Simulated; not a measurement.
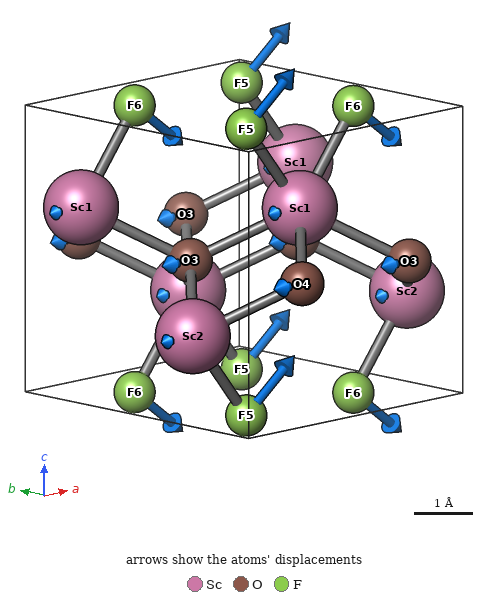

One vibrational mode of solid ScOF (a generated structure) at the zone centre. The blue arrows are the displacements of the atoms (eigenvector over the root of the mass), of arbitrary overall length and sign. A ball-and-stick model of the conventional cell (2 times the calculation's cell), seen from a free direction. Lengths and directions refer to the drawn axes.

These are results of DFT PBE, scalar-relativistic, plane waves, PAW, not measurements. Set-up: plane-wave cutoff 420 eV; k-point mesh 6 × 6 × 6; occupations fixed; no spin polarisation.

Frequencies are those without the non-analytic (LO–TO) term.

Q: What mode is this, and where does it lie in the spectrum?

A: This is the B₃u mode at 78 cm⁻¹, the lowest optical level, infrared-active by symmetry. It mainly bends the O–Sc, F–Sc bonds; the kinetic energy is shared as F 83 %, Sc 9 %, O 8 %. Its infrared intensity is 0.81 (D/Å)²/amu.

Timing: the PBE phonon run behind this needed 2.6 min of wall time on 4 threads of AMD EPYC 7R43 (Zen 3), with a peak memory of 1.4 GiB. The host was shared, so the time is rough. The program was a development build.
